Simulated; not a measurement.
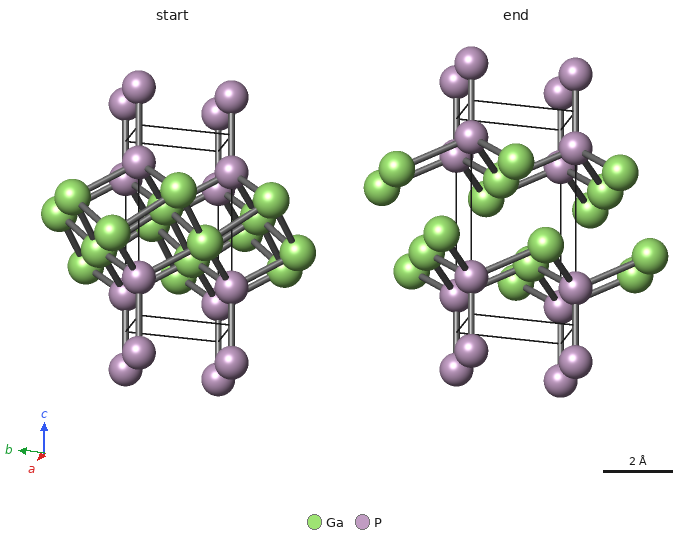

The structure of a crystal of GaP (a generated structure, set up in P-3m1) (coarse preliminary run) before (left) and after (right) a relaxation, at one scale.

The picture is a ball-and-stick view of the cell of the calculation, seen from a free direction.

Method: DFT PBE, scalar-relativistic, plane waves, PAW. Set-up: plane-wave cutoff 420 eV; k-point mesh 6 × 6 × 4; occupations gaussian; smearing width 0.1 eV; no spin polarisation; cell and atoms relaxed; force threshold 0.04 eV/Å; at most 70 steps.

> Summarise the run.

The largest moves relative to the cell, 0.36 Å, are those of Ga atoms. By element the largest moves are Ga 0.36 Å, P 0.16 Å. The volume changes by +41.9 %, with a = b 3.391 → 3.812 Å (+12.4 %), c 5.649 → 6.343 Å (+12.3 %). Among the contacts that change: Ga–Ga 2.347 → 3.100 Å, Ga–P 2.227 → 2.411 Å, P–P 2.231 → 2.191 Å. Bonds break: Ga–Ga (2.35 → 3.10 Å). Bond angles that change, for instance: P–Ga–P 99.1° → 104.5°, Ga–P–Ga 99.1° → 104.5°, Ga–P–P 118.5° → 114.1°. The space group stays P-3m1 (No. 164). Over 8 accepted moves (11 points after the start) the energy falls by 831 meV per atom. Largest force component: 3.6 eV/Å at the start, 0.00092 eV/Å at the end. The pressure goes from 48.02 to −0.01 GPa. The line search rejected the trial step at point 9 of the run, counted from 0. At 2 points the geometry stayed and the basis and grid were re-selected for the new cell (energy shift of 12.7 meV per atom at most each time).

The PBE cell relaxation behind this (4 atoms in its input) needed 22 s of wall time on one thread of Intel Xeon Platinum 8488C (Sapphire Rapids), with a peak memory of 0.43 GiB. The command was `dft run input.yaml --threads 1 --pin off --max-ram 2560MiB --backend cpu --events-out ev --progress --plain --runs-dir out`. The host was shared with other jobs. The program was a development build.
